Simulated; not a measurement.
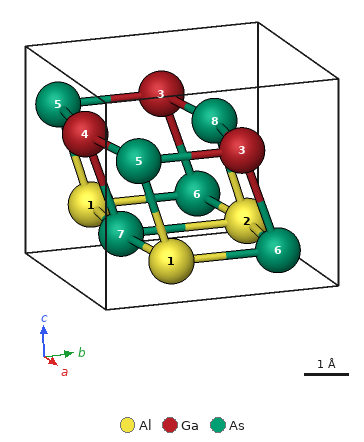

**Figure 1.** The structure (ball-and-stick view of the cell of the calculation, seen slightly off an axis; atoms are numbered from 1 in the order of the input).

Density-of-states calculation, with input and output: AlGaAs₂

The run: density-of-states calculation of AlGaAs₂ (8 atoms in the cell). Method and program: DFT PBEsol, scalar-relativistic, plane waves, PAW, no spin polarisation.

The structure was made by a generator; it need not be a known phase. It belongs to a series of runs on one base structure; here: atoms packed at random at 1.00 times the crystal's volume, relaxed. Figures and captions count atoms from 1; the log counts them from 0 in places.

Output:
```
scf.n_extra_bands = 8 over 46 filled bands (N_el = 92.0): the run solves 54 bands
Engine: dft, x86_64-unknown-linux-gnu
Pseudopotentials: kind: paw
Pseudopotential: Al, paw, valence charge 3, recommended cutoff 420 eV (normal), Al.paw
Pseudopotential: Ga, paw, valence charge 13, recommended cutoff 420 eV (normal), Ga.paw
Pseudopotential: As, paw, valence charge 15, recommended cutoff 420 eV (normal), As.paw
Functional definition: PBEsol
  exchange = pbesol_x
  correlation = pbesol_c
Crystal: 8 atoms, lattice volume = 147.653 Å³
Basis set: ecut = 420 eV, 2893 PW (Γ), exchange–correlation on 72×80×72 points (8 copies of the dense FFT grid, shifted against one another)
Bands: 54, of which v1, the nominal top of the filled ones, is band 46 counted from 1 (45 counted from 0)
Symmetry: 1 space group operations
Space group: P1 (ITA 1), of the structure as read, at distance tolerance 5.3e-5 Å
k-points: 148 of 294 (time reversal used)
Non-local potential: Al, projectors of the file, l = 0: 2, l = 1: 2, l = 2: 1
Non-local potential: Ga, projectors of the file, l = 0: 2, l = 1: 2, l = 2: 3, l = 3: 1
Non-local potential: As, projectors of the file, l = 0: 2, l = 1: 2, l = 2: 3, l = 3: 1
PAW form: soft (Blöchl's): semilocal exchange-correlation on the pseudo side does not see the compensation charge
PAW frozen core: Al, regenerated for the run's functional, and the local potential with it (the file was generated under x = pbe(κ = 0.804, μ = 0.2195149727645171), c = pbe(β = 0.06672455060314922))
PAW frozen core: Ga, regenerated for the run's functional, and the local potential with it (the file was generated under x = pbe(κ = 0.804, μ = 0.2195149727645171), c = pbe(β = 0.06672455060314922))
PAW frozen core: As, regenerated for the run's functional, and the local potential with it (the file was generated under x = pbe(κ = 0.804, μ = 0.2195149727645171), c = pbe(β = 0.06672455060314922))
PAW one-centre angular grid: Al, 110 points (default); XC on 64 Gauss nodes
PAW one-centre angular grid: Ga, 590 points (default); XC on 64 Gauss nodes
PAW one-centre angular grid: As, 590 points (default); XC on 64 Gauss nodes
Initial density: superposition of atomic densities (neutral atoms: chi_scale 0, normalization atom), corrected by the library's trained network
Initial wavefunctions: pseudopotential atomic-orbital guess
Functional: x = pbesol(κ = 0.804, μ = 0.12345679012345678), c = pbesol(β = 0.046)
SCF iter   1: F=—  HF=-27788.657941 eV  |F-HF|=—  |Δ(HF+E_count)|=         —  Δρ=3.30e-3  dr2=2.23e-2  ethr=1.77e-3  ⟨swp⟩=7.4  Hψ=31293  notcnv=0
preconditioner: auto → Kerker (q_TF=auto, 2.521 Å⁻¹)  [metal: Δε(μ)=0.010 eV  Ē_g=11.885 eV  σ=0.100 eV  W_gap=0.06  n_scr=34 (ndim 8)  ℏωp=22.0 eV  f_vac=0.000  D(μ)=2.33/eV (n_scr^D=14)]
SCF iter   2: F=—  HF=-27788.650963 eV  |F-HF|=—  |Δ(HF+E_count)|=   6.98e-3  Δρ=2.15e-3  dr2=9.31e-3  ethr=2.42e-5  ⟨swp⟩=1.2  Hψ=10016  notcnv=0
SCF iter   3: F=—  HF=-27788.649066 eV  |F-HF|=—  |Δ(HF+E_count)|=   1.90e-3  Δρ=7.11e-4  dr2=8.42e-4  ethr=1.01e-5  ⟨swp⟩=2.0  Hψ=11467  notcnv=0
SCF iter   4: F=—  HF=-27788.648789 eV  |F-HF|=—  |Δ(HF+E_count)|=   2.76e-4  Δρ=2.11e-4  dr2=1.32e-4  ethr=9.16e-7  ⟨swp⟩=2.0  Hψ=11516  notcnv=0
SCF iter   5: F=—  HF=-27788.648713 eV  |F-HF|=—  |Δ(HF+E_count)|=   7.66e-5  Δρ=1.91e-4  dr2=5.00e-5  ethr=1.43e-7  ⟨swp⟩=2.0  Hψ=11052  notcnv=0
SCF iter   6: F=—  HF=-27788.648693 eV  |F-HF|=—  |Δ(HF+E_count)|=   2.00e-5  Δρ=3.38e-5  dr2=2.40e-6  ethr=5.44e-8  ⟨swp⟩=2.0  Hψ=11471  notcnv=0
SCF iter   7: F=—  HF=-27788.648691 eV  |F-HF|=—  |Δ(HF+E_count)|=   1.12e-6  Δρ=1.89e-5  dr2=4.86e-7  ethr=2.61e-9  ⟨swp⟩=2.0  Hψ=14442  notcnv=0
SCF iter   8: F=-27788.648691 eV  HF=-27788.648691 eV  |F-HF|=5.09e-8  |Δ(HF+E_count)|=   1.10e-8  Δρ=4.77e-6  dr2=4.81e-8  ethr=1.09e-10  ⟨swp⟩=11.7  Hψ=55561  notcnv=0
SCF 1 converged in 8 iterations: F = -27788.648691 eV  dr2 = 4.81e-8
  greatest PAW one-centre occupation: 0.999 electrons in one spin orbital (limit 2), on the As atom at site 4 (counted from 0), in its partial waves of l = 2
```

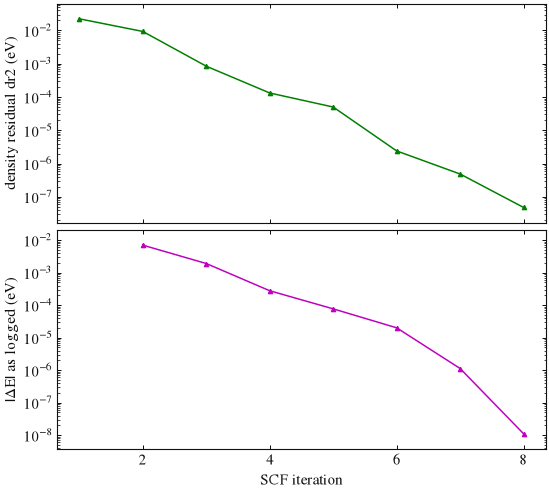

**Figure 2.** Convergence of the self-consistent field: density residual dr2 and size of the energy change against the SCF iteration. The residual falls at every step.

```
SCF converged after 8 iterations
Free energy (F): -27788.648691 eV
Harris-Foulkes:  -27788.648691 eV  (|F-HF|=5.09e-8)
Internal energy: -27788.636898 eV  (E = F + TS)
E sigma→0 (E₀):  -27788.642795 eV
Entropy (-TS):   -0.011794 eV (-1.474 meV/atom)
Fermi energy:    10.212597 eV
--- Per-component energies (eV) ---
  E_band       = -943.776226
  E_kinetic    = 692.427809
  E_local      = -10928.919219  (includes V_loc(G=0)·N_el)
  E_nonlocal   = -1802.334191
  E_hartree    = 5746.056885
  E_xc         = -532.946754
  E_vxc        = -494.621255  (∫ρ·V_xc dr)
  E_paw        = -11978.375297  (= ΣΔE_a)
  E_vpaw       = 97.564453  (= ΣTr[D̂ρ^β])
  E_aug_tail   = -0.000186  (compensation charges beyond the density's cutoff)
  E_ewald      = -8990.175894
  E_core_change = 5.629948  (= ΣΔE_core)
  E_smearing   = -0.011794  (= −TS)
  E_closure    = -0.000000  (closes the sum)
  Σ components = -27788.648691   (vs F -27788.648691, Δ=0.00e0)
--- Forces (eV/Å), atoms counted from 1 ---
  atom   1  Al    -0.00174627     0.01848090    -0.00045078
  atom   2  Al    -0.00106938     0.02185413     0.00001548
  atom   3  Ga     0.00042548     0.06293265    -0.00162032
  atom   4  Ga     0.00318843     0.07049971     0.00183082
  atom   5  As    -0.00387557    -0.04669430     0.00064479
  atom   6  As     0.00078047    -0.04476301     0.00408905
  atom   7  As     0.00208293    -0.03984009    -0.00271817
  atom   8  As     0.00021569    -0.04246537    -0.00179096
  max |Σ_I F_I| component: 4.62e-6 eV/Å
--- Stress (GPa, compression-positive) ---
       -0.469423       0.057561       0.000206
        0.057561       0.374008       0.011291
        0.000206       0.011291      -0.169398
  P = ⅓ Tr σ = -0.0883 GPa (-0.883 kbar)
--- Band table (eV; the first three rows and the last of 148) ---
  k-point 0: bands = ["-25.1397", "-25.1380", "-25.1332", "-25.1315", "-25.1312", "-25.1283", "-25.1232", "-25.1221", "-25.1096", "-25.1094", "-25.1091", "-25.1086", "-25.1059", "-25.1048", "-25.0932", "-25.0927", "-25.0720", "-25.0708", "-25.0655", "-25.0623", "-4.8141", "-4.7696", "-4.7196", "-4.6850", "-4.6816", "-4.6761", "-4.6700", "-4.6438", "-4.6340", "-4.6228", "-3.2818", "-0.6364", "0.0582", "0.3778", "3.2869", "4.3326", "4.5331", "6.7685", "7.0085", "7.3586", "7.5339", "7.5705", "7.9027", "8.0088", "8.2117", "8.9112", "9.3587", "10.3840", "10.7701", "11.4322", "11.4988", "13.1542", "13.4249", "15.2533"]
  k-point 1: bands = ["-25.1396", "-25.1380", "-25.1332", "-25.1315", "-25.1313", "-25.1283", "-25.1230", "-25.1219", "-25.1097", "-25.1096", "-25.1092", "-25.1085", "-25.1057", "-25.1047", "-25.0934", "-25.0928", "-25.0720", "-25.0708", "-25.0655", "-25.0623", "-4.8134", "-4.7647", "-4.7141", "-4.6862", "-4.6816", "-4.6759", "-4.6712", "-4.6446", "-4.6344", "-4.6228", "-3.1724", "-0.5755", "0.0234", "0.0699", "3.3864", "4.4494", "4.7644", "6.1944", "6.8504", "6.9928", "7.1059", "7.4255", "7.8192", "7.8426", "9.2325", "9.2384", "9.3359", "10.1202", "10.4990", "12.2246", "12.5844", "13.0258", "14.0304", "15.4071"]
  k-point 2: bands = ["-25.1394", "-25.1381", "-25.1331", "-25.1315", "-25.1315", "-25.1283", "-25.1226", "-25.1215", "-25.1102", "-25.1098", "-25.1094", "-25.1083", "-25.1052", "-25.1044", "-25.0938", "-25.0932", "-25.0721", "-25.0707", "-25.0655", "-25.0623", "-4.8118", "-4.7541", "-4.7028", "-4.6878", "-4.6815", "-4.6757", "-4.6741", "-4.6463", "-4.6354", "-4.6227", "-2.8461", "-0.7502", "-0.4113", "0.0768", "3.6523", "4.7955", "5.2708", "5.3052", "5.8601", "6.4556", "6.9863", "7.3237", "7.3888", "8.1072", "8.8804", "8.9774", "9.8686", "11.1072", "11.9682", "12.9520", "13.7190", "13.8982", "14.8373", "15.4931"]
  k-point 147: bands = ["-25.1388", "-25.1383", "-25.1328", "-25.1320", "-25.1302", "-25.1294", "-25.1228", "-25.1220", "-25.1097", "-25.1095", "-25.1091", "-25.1087", "-25.1046", "-25.1042", "-25.0940", "-25.0935", "-25.0716", "-25.0709", "-25.0644", "-25.0634", "-4.7415", "-4.7389", "-4.7276", "-4.7137", "-4.6811", "-4.6780", "-4.6554", "-4.6457", "-4.6429", "-4.6406", "-2.2025", "-1.5686", "-0.3990", "-0.1632", "3.7586", "3.7674", "4.9445", "5.3050", "6.0968", "6.5931", "7.0602", "7.4508", "8.3790", "8.7198", "9.1837", "9.4493", "10.9272", "11.9843", "12.6092", "13.0587", "13.5806", "13.8346", "14.7188", "14.7420"]
--- Löwdin populations: 8 sites ---
  site symbol       q [e]
     0     Al      2.6373
     1     Al      2.6367
     2     Ga     13.0363
     3     Ga     13.0366
     4     As     15.0635
     5     As     15.1373
     6     As     15.1363
     7     As     15.0642
  spilling = 0.002737 (of n_electrons = 92.000000)
```

File populations.tsv:
```
# site	symbol	l	j	q
# orbitals = lowdin
# n_electrons = 92.000000
# spilling = 0.002737
0	Al	0_3S	-	0.928707
0	Al	1_3P	-	1.708571
1	Al	0_3S	-	0.928686
1	Al	1_3P	-	1.707969
2	Ga	0_4S	-	1.217416
2	Ga	1_4P	-	1.830090
2	Ga	2_3D	-	9.988784
3	Ga	0_4S	-	1.217263
3	Ga	1_4P	-	1.830506
3	Ga	2_3D	-	9.988785
4	As	0_4S	-	1.584775
4	As	1_4P	-	3.481813
4	As	2_3D	-	9.996943
5	As	0_4S	-	1.585050
5	As	1_4P	-	3.555201
5	As	2_3D	-	9.997062
6	As	0_4S	-	1.585511
6	As	1_4P	-	3.553719
6	As	2_3D	-	9.997067
7	As	0_4S	-	1.584374
7	As	1_4P	-	3.482930
7	As	2_3D	-	9.996942
```

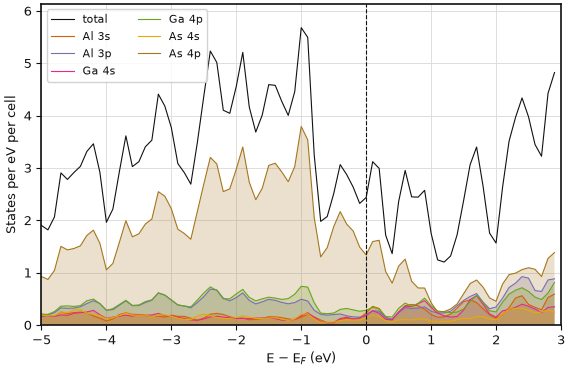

**Figure 3.** Density of states (projected on Löwdin-orthogonalised atomic shells), with energies from the Fermi level. There are states at the Fermi level: a metal at this level of theory.

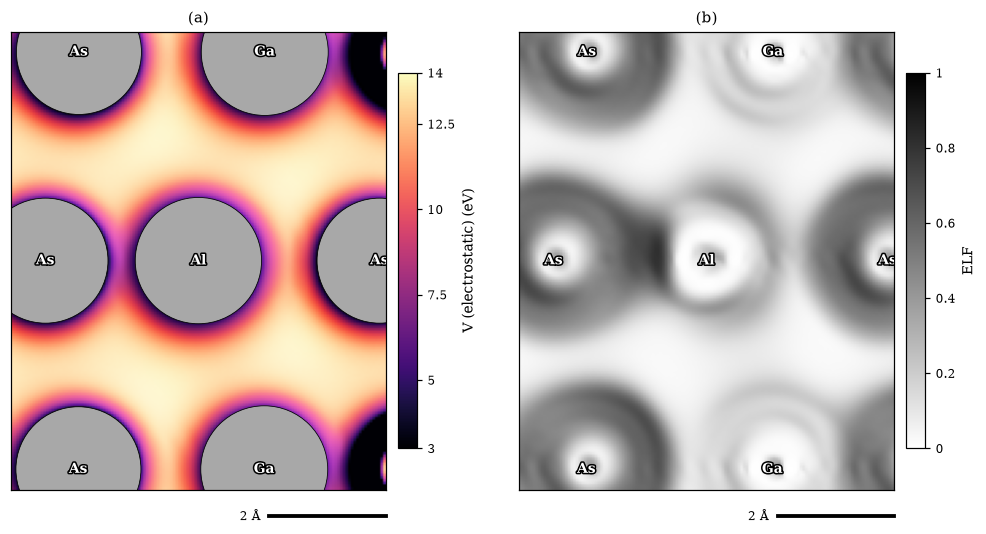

**Figure 4.** (a) electrostatic potential (local pseudopotential plus Hartree) felt by an electron; (b) electron localisation function on the (110) plane of the conventional cell. Grey discs, where drawn, cover atomic cores. The section cuts through Al, Ga and As sites. Outside the cores the potential energy rises away from the atoms and is highest about 2.0 Å from the nearest atoms; outside the discs it spans about 10 eV, and its zero is arbitrary. The plotted fields are those of the smooth pseudo-waves, so they aren't physical inside the PAW spheres.

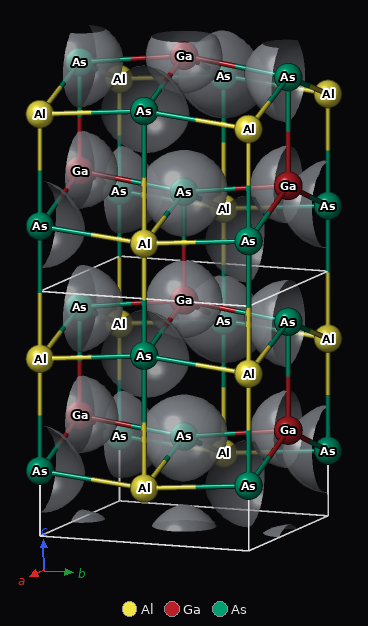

**Figure 5.** Isosurface of the valence electron density at 0.5 e/Å³ (grey), seen slightly off an axis. Sticks mark near contacts. The outline is the cell set on symmetry axes. At this value the density breaks into separate islands; it holds about 75 % of the electrons treated as valence (semicore included). It is pinched off along the Ga–As (2.55 Å), Al–As (2.60 Å) and Ga–As (2.61 Å) contacts. On the grid the lowest density along these lines, outside the cores, is 0.37 e/Å³ (Ga–As, 2.55 Å), 0.27 e/Å³ (Al–As, 2.60 Å) and 0.32 e/Å³ (Ga–As, 2.61 Å).

This output came from the following input.

The input:
```yaml
crystal:
  lattice:
    - [5.187374, 0.000608, -0.001146]
    - [-0.007537, 5.743596, -0.001415]
    - [0.001088, -0.001047, 4.95575]
  atoms:
    - { symbol: Al, position: [0.004140719, 0.2799938409, 0.2037410646] }
    - { symbol: Al, position: [0.5041318174, 0.7788415282, 0.2038947692] }
    - { symbol: Ga, position: [0.0039760726, 0.5833903491, 0.7036729911] }
    - { symbol: Ga, position: [0.5039205751, 0.082171528, 0.7038987343] }
    - { symbol: As, position: [0.0040578572, 0.1393121019, 0.7036924824] }
    - { symbol: As, position: [0.0040858867, 0.7377509525, 0.2035210797] }
    - { symbol: As, position: [0.5040819729, 0.2368619824, 0.2040468781] }
    - { symbol: As, position: [0.5039744318, 0.6383689987, 0.7038765225] }
basis:
  ecutwfc: 420
kpoints:
  mp_grid: { grid: [7, 6, 7] }
hamiltonian:
  xc: pbesol
scf:
  occupations: { method: gaussian, width: 0.1 }
  n_extra_bands: 8
output:
  forces: true
  stress: true
  eigenvalues: true
  populations: true
  dos:
    method: { smearing: { sigma: 0.1, scheme: gaussian } }
    projected: true
    de: 0.02
  write_density: true
  write_potential: true
  elf: true
  volumetric_format: npy
```

Command:
```bash
dft run input.yaml --threads 2 --pin off --max-ram 5120MiB --backend cpu --events-out ev --progress --plain --runs-dir out
```

Key numbers:

```json
{"quantity": "outcome", "value": "converged"}
{"quantity": "space group (tolerance 0.01 Å)", "value": "Pm (6)"}
{"quantity": "electrons treated", "value": "92"}
{"quantity": "free energy", "value": "−27788.6487 eV"}
{"quantity": "Fermi energy", "value": "10.213 eV"}
{"quantity": "gap on the k-point mesh", "value": "none (metallic)"}
{"quantity": "pressure", "value": "−0.09 GPa"}
{"quantity": "largest force (length of the vector)", "value": "0.071 eV/Å"}
{"quantity": "hardware", "value": "2 threads of Intel Xeon @ 2.70GHz, 189 GiB of memory available, shared host"}
{"quantity": "wall time", "value": "89 s (CPU time 2.9 min)"}
{"quantity": "peak memory", "value": "1 GiB"}
```
